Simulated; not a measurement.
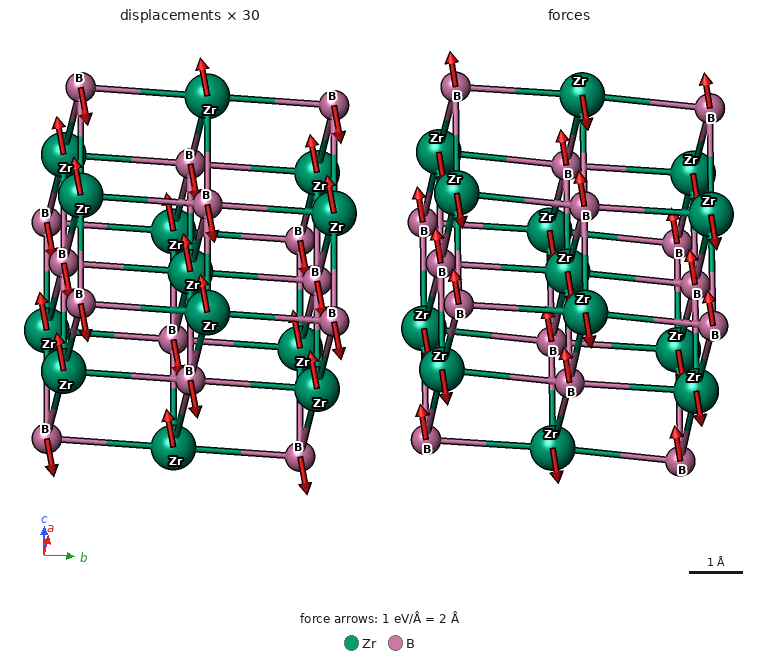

Left: crystalline ZrB (built on the rocksalt type), with red arrows for the displacements applied to it (without the part that the change of the cell carries along). Right: the displaced structure with the computed forces. Besides, the cell is strained by +1.8 % along [1 −2 2], −0.8 % roughly along [1 1 1], −2.1 % along [3 −1 −2] (volume −1.2 %). The picture is a ball-and-stick view of the conventional cell (4 times the calculation's cell), seen from a free direction. Lengths and directions refer to the drawn axes.

The calculation used an electronic-structure code, DFT PBE, scalar-relativistic, plane waves, PAW. Set-up: plane-wave cutoff 420 eV; k-point mesh 12 × 12 × 12; occupations gaussian; smearing width 0.05 eV; no spin polarisation.

Q: How do the forces relate to the distortion?

A: Atoms are displaced by 0.03 Å relative to the cell: B 0.03 Å along [−2 1 −3], Zr 0.03 Å along [2 −1 3]. No relaxation follows. The energy rises by 11.5 meV per atom. The pressure goes from 0.0 to 2.2 GPa. The principal stresses (compression positive) are 5.9 GPa along [3 0 −1], 2.3 GPa along [1 2 3], −1.5 GPa roughly along [0 2 −1]. The largest forces, 0.36 eV/Å, act on Zr and B; on the B atom it points along [2 −1 3]. Near-neighbour distances before and after: B–Zr 2.452 → 2.390 to 2.490 Å. The space group (tolerance 0.01 Å) goes from Fm-3m (No. 225) to P1 (No. 1). The forces point mostly back against the displacements (cosine −1.00).

Time and hardware: of two timed runs behind this (PBE single point; inputs of 2 atoms), the shorter needed 0.88 s of wall time and the longer 13 s, on 2 threads of Arm Neoverse V1. Launch command: `dft run input.yaml --threads 2 --pin off --max-ram 2662MiB --backend cpu --events-out ev --progress --plain --runs-dir out`. The hosts were shared with other jobs. The program was a development build.
